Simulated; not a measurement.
System: Lu (space group P6/mmm).

How it was computed, with an electronic-structure code: plane-wave DFT, scalar-relativistic PAW made under PBE with cores redone for the functional, no dispersion; the given relaxed cell is scaled uniformly, energy at zero smearing counts from the unscaled cell, pressure at the given Fermi-Dirac smearing is positive in compression. All runs: no spin polarisation.

| setting | value |
| --- | --- |
| wave cutoff | 420 eV |
| smearing width | 0.1 eV |
| k mesh | 8×8×11 |

V(given) differs: LDA 25.73 Å³/atom, PBEsol 27.37 Å³/atom.

Predict the pressure against V/V(given), with one curve for each functional. The cases: LDA; PBEsol.

The fitted equilibrium volumes, smallest first, are LDA 25.65, PBEsol 27.29 Å³/atom. The fitted bulk moduli, smallest first, are PBEsol 47.4, LDA 52.4 GPa. For LDA, the pressure falls from 8.29 GPa at V/V(given) 0.88 to −4.87 GPa at 1.12, and changes sign near 1.00. For PBEsol, the pressure falls from 7.42 GPa at V/V(given) 0.88 to −4.43 GPa at 1.12, and changes sign near 1.00.

LDA:
```csv
V/V(given),pressure (GPa)
0.88,8.29
0.92,5.01
0.96,2.28
1.00,0.00
1.04,-1.91
1.08,-3.52
1.12,-4.87
```

PBEsol:
```csv
V/V(given),pressure (GPa)
0.88,7.42
0.92,4.49
0.96,2.04
1.00,-0.01
1.04,-1.74
1.08,-3.20
1.12,-4.43
```

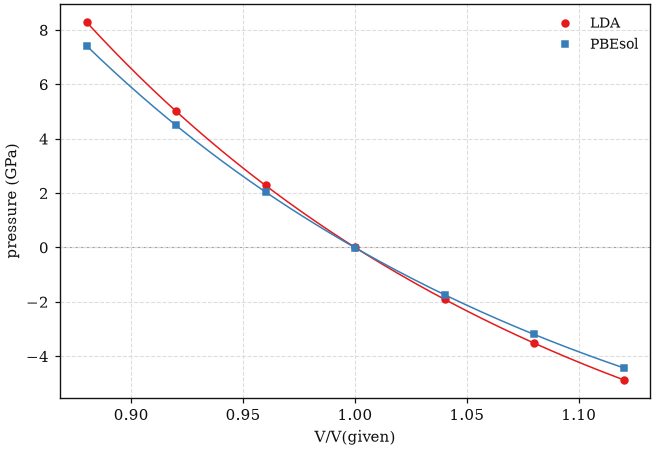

Run times: 14 timed runs behind this (inputs of 3 atoms) took 5.5 to 13 s of wall time each (median 8.5 s), on 2 threads of Arm Neoverse V2 or Intel Xeon Platinum 8375C (Ice Lake). The hosts were shared, so the times are rough. The program was a development build.
